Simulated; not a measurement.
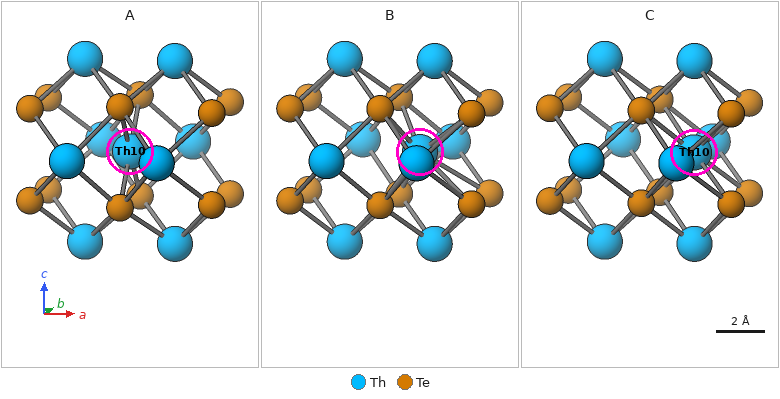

3 geometries from a converged minimum-energy path of a defect cell of composition Th$_{11}$Te$_{12}$ (23 atoms in the cell), shuffled. A ball-and-stick model of the atoms within 5.5 Å of the middle of the path, seen slightly off an axis. The moving atom is ringed, with any periodic copies. Bonds to atoms that aren't drawn are left out.

The calculation used an electronic-structure code, DFT PBE, scalar-relativistic, plane waves, PAW. Run with plane-wave cutoff 420 eV; k-point mesh 2 × 2 × 2; Gaussian smearing 0.05 eV; 5 movable images; climbing image.

Which of them lies highest in energy?

Answer. A. In order along the path, whose images run from 0 to 6: C (image 0, 0.00 eV), B (image 1, +0.51 eV), A (image 3, +1.96 eV). It is a vacancy jump: a nearby atom moves into the empty site and leaves its own site empty. A Th atom travels furthest, 3.75 Å from end to end, along −a, on a straight line. At the highest image its nearest neighbour (Te) is 3.00 Å away, against 3.32 Å at the start, and the surrounding atoms stand up to 0.24 Å off the mean of their end positions.

Limits of the set-up: the k-point mesh may be coarse for a cell with partly filled bands; the periodic images lie only 7.7 Å apart, so the values are limited by the cell's size.

Cost: 7.7 min on 8 threads of Arm Neoverse V2, on a shared host, peak memory 7.9 GiB.
